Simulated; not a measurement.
The input:

```
crystal:
  lattice:
    - [6.5540121414, 0.0, 0.0]
    - [-3.2770060707, 5.6759410112, 0.0]
    - [0.0, 0.0, 7.8918786322]
  atoms:
    - { symbol: Sn, position: [0.0, 0.0, 0.1980132533] }
    - { symbol: Sn, position: [0.0, 0.0, 0.8019867467] }
    - { symbol: Cl, position: [0.5, 0.0, 0.5] }
    - { symbol: Cl, position: [0.0, 0.5, 0.5] }
    - { symbol: Cl, position: [0.5, 0.5, 0.5] }
    - { symbol: Cl, position: [0.0, 0.0, 0.5] }
basis:
  ecutwfc: 420
kpoints:
  mp_grid: { grid: [6, 6, 6] }
  band_path:
    path:
      - [[0.0, 0.0, 0.0], [0.5, 0.0, 0.0], [0.33333333, 0.33333333, 0.0], [0.0, 0.0, 0.0], [0.0, 0.0, 0.5], [0.5, 0.0, 0.5], [0.33333333, 0.33333333, 0.5], [0.0, 0.0, 0.5]]
      - [[0.5, 0.0, 0.5], [0.5, 0.0, 0.0]]
      - [[0.33333333, 0.33333333, 0.5], [0.33333333, 0.33333333, 0.0]]
    npoints: 14
hamiltonian:
  xc: pbe
scf:
  occupations: { method: gaussian, width: 0.1 }
  n_extra_bands: 15
output:
  forces: true
  stress: true
  eigenvalues: true
  populations: true
  dos: { projected: true, de: 0.02, nscf_kmesh: { grid: [8, 8, 8] } }
  bader: true
  write_density: true
  write_potential: true
  elf: true
  volumetric_format: npy
```

Run as:
```bash
dft run input.yaml --threads 1 --pin off --max-ram 2560MiB --backend cpu --events-out ev --progress --plain --runs-dir out
```

What does the calculation give for the electronic structure? The path is Γ–M–K–Γ–A–L–H–A|L–M|H–K.

A metal: bands cross the Fermi level along this path. The last band that the electron count would fill rises to 0.25 eV above the Fermi level at Γ, leaving holes there, and the next band dips to 0.11 eV below it between H and A, holding electrons: an overlap of 0.36 eV. At K the nearest levels lie 0.27 eV below and 0.11 eV above the Fermi level. The density of states at the Fermi level isn't well fixed here: it changes fast, and within 0.3 eV it runs from 1.3 to 25 per eV and cell.

The structure is an invented one, so it need not be a known or stable phase. The run has no spin polarisation, and a density of states this high at the Fermi level may favour a magnetic state.

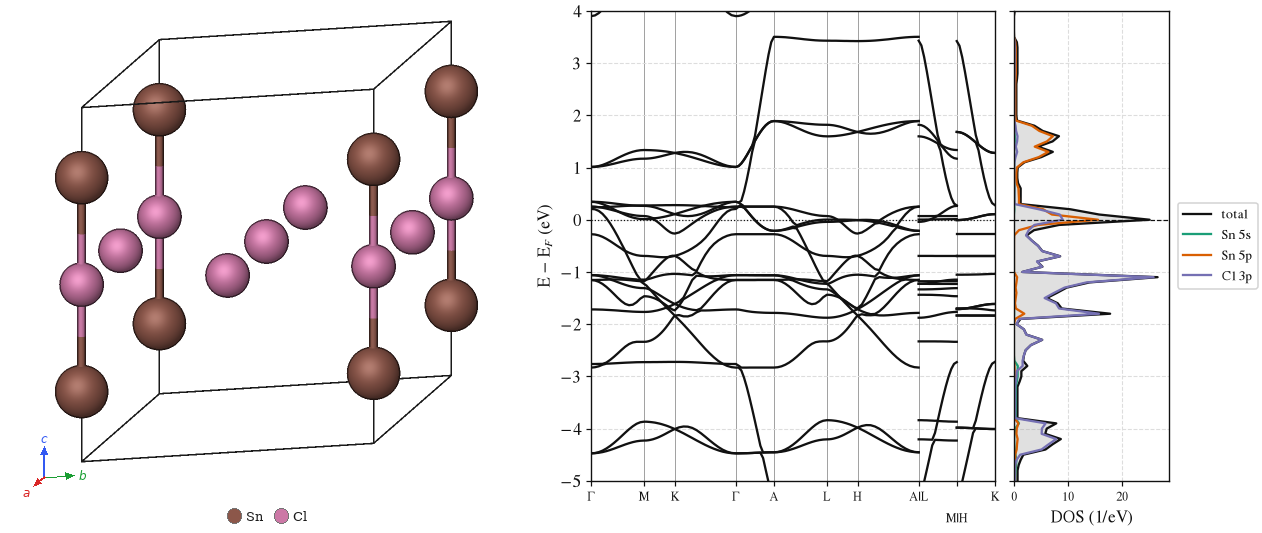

Band structure and density of states, beside the structure. Energies are counted from the Fermi level. The partial curves are projected on Löwdin-orthogonalised atomic shells.

Cost: the PBE single point behind this (6 atoms in its input) took 79 s of wall time on one thread of Intel Xeon Platinum 8581C (Emerald Rapids), with a peak memory of 1.1 GiB. The host was shared, so the time is rough. The program was a development build.
